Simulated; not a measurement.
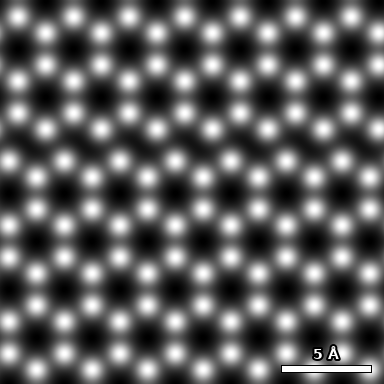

iDPC-like image of Ge (P6_3/mmc, No. 194) along [001]. Simulated as the projected potential of neutral atoms (B = 0.5 Å²) blurred by a 0.81 Å probe, the thin-sample limit of integrated differential phase contrast. The display is stretched by a gamma of 0.8; percentages refer to the linear signal.

One planar defect was built into the perfect crystal by geometry alone, without relaxation. Host structure: the geometry relaxed with the program, DFT, BLYP, plane waves (420 eV) with PAW, scalar-relativistic; the starting structure was generated, so it need not be a known form of this composition.

Where does the periodic pattern break, and how?

A planar fault (a stacking fault) runs horizontally about 8 Å below the top edge. The part above it is shifted along the boundary by 2/3 of the 3.18 Å repeat of the rows (2.1 Å to the right, the same as 1.1 Å to the left); both parts keep the same orientation.

The BLYP relaxation behind this (2 atoms in its input) needed 12 s of wall time on 2 threads of Arm Neoverse V2. The host was shared with other jobs. The program was a development build.
